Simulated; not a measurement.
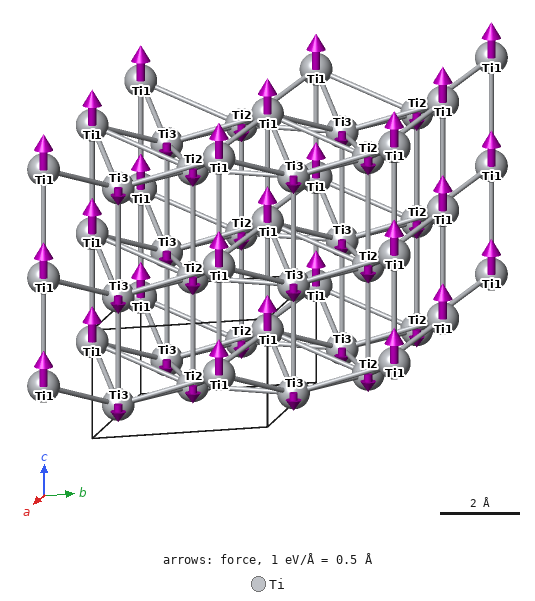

Starting geometry of solid Ti (a generated structure, set up in P6mm) (coarse preliminary run) with the computed forces as purple arrows. Style: ball-and-stick. Shown: the cell of the calculation, repeated 2 × 2 × 3 with one cell outlined, slightly off an axis.

Theory: DFT PBE, scalar-relativistic, plane waves, PAW. Settings: plane-wave cutoff 420 eV; k-point mesh 6 × 6 × 6; occupations gaussian; smearing width 0.1 eV; no spin polarisation; cell and atoms relaxed; force threshold 0.04 eV/Å; at most 70 steps.

Is this structure relaxed? If not, where do the atoms go?

It isn't relaxed: the largest force vector, on Ti1, is 1.87 eV/Å. The atoms end up moving mostly along the starting forces (cosine between the two patterns 1.00). The energy falls by 169 meV per atom in 3 accepted moves (4 points after the start). The largest force component goes from 1.9 to 0.008 eV/Å. The pressure goes from 1.76 to −0.01 GPa. At 1 point the geometry stayed and the basis and grid were re-selected for the new cell (energy shift of less than 0.05 meV per atom at most each time). Ti1 moves most relative to the cell: 0.30 Å along +c. The volume changes by −0.4 %, with a = b 4.586 → 4.579 Å (−0.1 %), c 2.837 → 2.835 Å (−0.1 %). Among the contacts that change: Ti1–Ti2 3.242 → 2.999 Å, Ti1–Ti2 (another image) 2.818 → 3.001 Å. The space group (tolerance 0.01 Å) goes from P6mm (No. 183) to P6/mmm (No. 191).

Timing: the PBE cell relaxation behind this (3 atoms in its input) needed 17 s (wall time) on one thread of Arm Neoverse V2, with a peak memory of 0.33 GiB. Launch command: `dft run input.yaml --threads 1 --pin off --max-ram 2560MiB --backend cpu --events-out ev --progress --plain --runs-dir out`. The host was shared, so the time is rough. The program was a development build.
